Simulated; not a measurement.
Here is a crystal structure:

```
Th Pb
1.0
     4.89422    0.00000    0.00000
     0.00000    4.89422    0.00000
     0.00000    0.00000    4.89422
Th Pb
1 3
Direct
  0.00000 0.00000 0.00000
  0.00000 0.50000 0.50000
  0.50000 0.50000 0.00000
  0.50000 0.00000 0.50000
```

### Give a crystallographic description of this input.

Formula: ThPb3. It is primitive cubic, space group Pm-3m (No. 221). The prototype is Cu₃Au (L1₂) type. One cell contains 1 Th, 3 Pb, 4 atoms in all. Th is surrounded by twelve Pb in a cuboctahedral arrangement at 3.46 Å. Pb is surrounded by eight Pb and four Th in a cuboctahedral arrangement (3.46 Å to Pb, 3.46 Å to Th). The bonds build a three-dimensional framework.

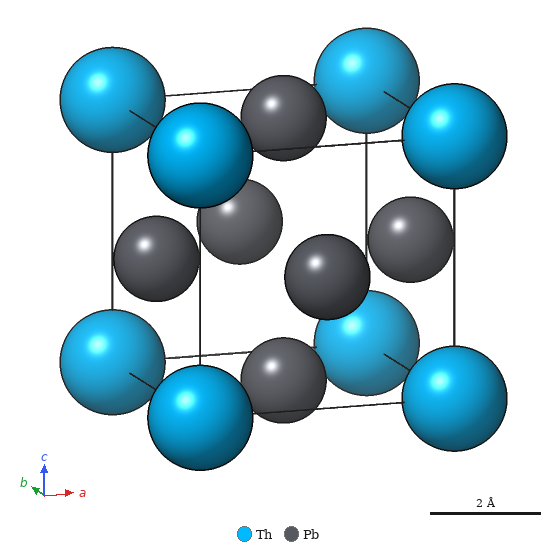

An orthographic spheres-only view of the structure, slightly off an axis. The parallelepiped is the conventional unit cell. Colours: thorium blue, lead dark grey.

The cell started as a structure type known for this compound. Earlier steps of the study may have refined or changed the cell and positions. It went into a calculation with the program.

Time and hardware: the r2SCAN phonon run behind this took 13 min on 4 threads of Arm Neoverse V2, with a peak memory of 7.2 GiB. Command: `dft run input.yaml --threads 4 --pin off --max-ram 8192MiB --backend cpu --events-out ev --progress --plain --runs-dir out`. The host was shared, and the program was a development build.
